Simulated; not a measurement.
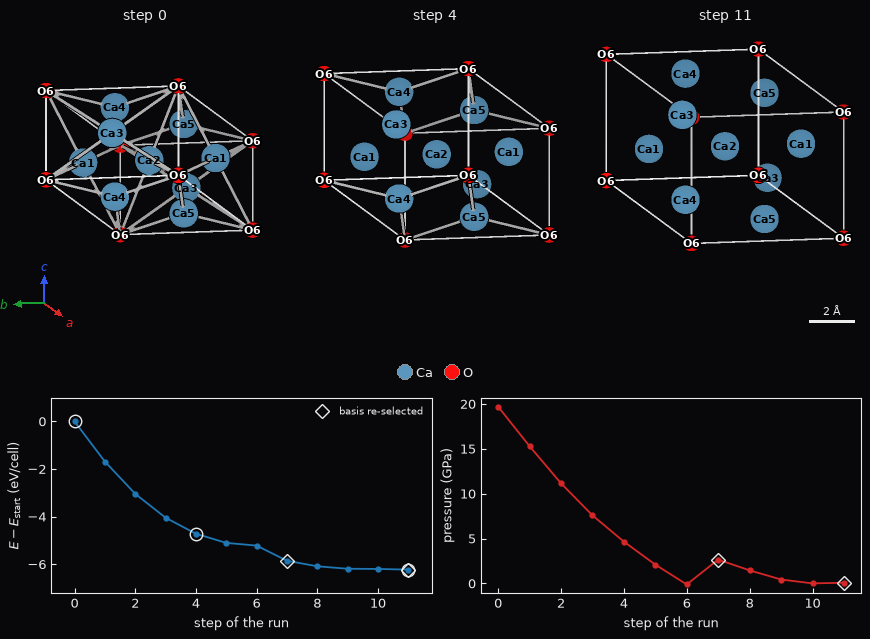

Frames of a relaxation of solid Ca₅O (a generated structure, set up in P6/mmm) (coarse preliminary run), marked on the history of the run. Style: ball-and-stick. Shown: the cell of the calculation, from a free direction.

The calculation used DFT PBE, scalar-relativistic, plane waves, PAW.

The input:
```yaml
crystal:
  lattice:
    - [5.91650306, 0.0, 0.0]
    - [-2.95825153, 5.12384195, 0.0]
    - [0.0, 0.0, 4.59127751]
  atoms:
    - { symbol: Ca, position: [0.5, 0.0, 0.5] }
    - { symbol: Ca, position: [0.5, 0.5, 0.5] }
    - { symbol: Ca, position: [0.0, 0.5, 0.5] }
    - { symbol: Ca, position: [0.33333333, 0.66666667, 0.0] }
    - { symbol: Ca, position: [0.66666667, 0.33333333, 0.0] }
    - { symbol: O, position: [0.0, 0.0, 0.0] }
basis:
  ecutwfc: 420
kpoints:
  mp_grid: { grid: [3, 3, 4] }
hamiltonian:
  xc: pbe
scf:
  occupations: { method: gaussian, width: 0.1 }
  lower_state_search: "off"
output:
  forces: true
  stress: true
  eigenvalues: true
relax:
  adjacent_minimum: "off"
  f_tol: 0.04
  max_steps: 70
  cell: { stress_tol: 0.4 }
```

Run as
```bash
dft run input.yaml --threads 1 --pin off --max-ram 2048MiB --backend cpu --events-out ev --progress --plain --runs-dir out
```

What happens along the run?

No atom moves by more than 0.005 Å relative to the cell. The volume changes by +86.2 %, with a = b 5.917 → 6.794 Å (+14.8 %), c 4.591 → 6.484 Å (+41.2 %). Among the contacts that change: Ca1–O6 3.744 → 4.696 Å, Ca1–Ca4 2.861 → 3.789 Å, Ca4–Ca5 3.416 → 3.923 Å, Ca4–O6 3.416 → 3.923 Å. The space group stays P6/mmm (No. 191). After 9 accepted moves (11 points after the start) the energy has fallen by 6.225 eV per cell of the calculation. All forces vanish by symmetry, so only the cell relaxes. Pressure: 19.70 GPa at the start and 0.08 GPa at the end. The SCF was repeated twice at an unchanged geometry on a basis and grid sized afresh for the cell, which shifted the energy by 0.636 eV per cell of the calculation at most. Energy changes below include the shifts from bases selected anew. From step 0 to 4: volume +41.9 %, energy −4.716 eV per cell of the calculation. From step 4 to 11: volume +31.3 %, energy −1.508 eV per cell of the calculation.

| step | E − E(0), meV/atom | pressure, GPa | volume, Å³/atom | note |
| --- | --- | --- | --- | --- |
| 0 | 0.00 | 19.70 | 23.198 |  |
| 1 | -280.51 | 15.30 | 25.453 |  |
| 2 | -506.66 | 11.17 | 27.877 |  |
| 3 | -673.92 | 7.60 | 30.382 |  |
| 4 | -786.03 | 4.67 | 32.910 |  |
| 5 | -850.41 | 2.10 | 35.416 |  |
| 6 | -869.10 | -0.10 | 37.531 |  |
| 7 | -975.18 | 2.66 | 37.531 | same geometry, new basis |
| 8 | -1014.05 | 1.46 | 39.789 |  |
| 9 | -1031.39 | 0.45 | 42.115 |  |
| 10 | -1032.68 | 0.01 | 43.204 |  |
| 11 | -1037.44 | 0.08 | 43.204 | same geometry, new basis |

The PBE cell relaxation behind this (6 atoms in its input) took 43 s on one thread of Arm Neoverse V1, with a peak memory of 0.44 GiB. The host was shared, so the time is rough. The program was a development build.
